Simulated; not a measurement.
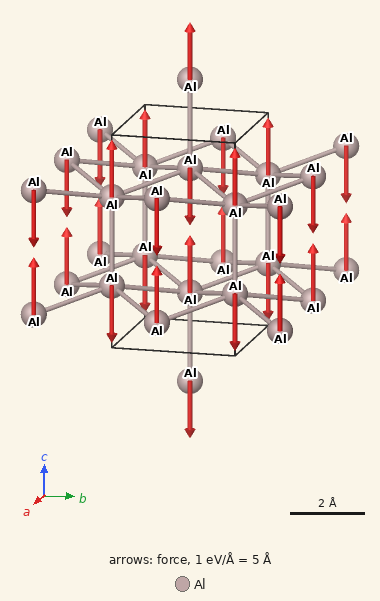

Starting geometry of crystalline Al (a generated structure, set up in I4/mmm) (coarse preliminary run) with the computed forces as red arrows. Style: ball-and-stick. Shown: the conventional cell (2 times the calculation's cell), slightly off an axis. Lengths and directions refer to the drawn axes.

Level of theory: DFT PBE, scalar-relativistic, plane waves, PAW. (plane-wave cutoff 420 eV; k-point mesh 8 × 8 × 8; occupations gaussian; smearing width 0.1 eV; no spin polarisation; cell and atoms relaxed; force threshold 0.04 eV/Å; at most 70 steps)

Question: What follows when this structure is relaxed?

Answer: It isn't relaxed: the largest force vector, on Al atoms, is 0.32 eV/Å. The atoms end up moving mostly along the starting forces (cosine between the two patterns 1.00). The largest moves relative to the cell, 0.23 Å, are those of Al atoms. The volume changes by +13.4 %, with a = b 3.458 → 3.847 Å (+11.2 %), c 5.958 → 5.459 Å (−8.4 %). Near-neighbour distances that change, for instance: Al–Al 3.478 → 2.729 Å, Al–Al 2.480 → 2.730 Å, Al–Al 2.496 → 2.720 Å. New bonds form: Al–Al (3.48 → 2.73 Å). Among the angles between lasting bonds that change: Al–Al–Al 156.9° → 180.0°, Al–Al–Al 101.5° → 90.0°, Al–Al–Al 87.7° → 90.0°. The space group (tolerance 0.01 Å) goes from I4/mmm (No. 139) to Pm-3m (No. 221). After 4 accepted moves (5 points after the start) the energy has fallen by 0.597 eV per cell of the calculation. Largest force component: 0.32 eV/Å at the start, 0.0018 eV/Å at the end. The pressure goes from 16.14 to 0.18 GPa. The SCF was repeated once at an unchanged geometry on a basis and grid sized afresh for the cell, which shifted the energy by 5.9 meV per cell of the calculation at most. Cost: 7 s on 1 thread of Arm Neoverse V1, with other jobs on the host, peak memory 0.29 GiB.
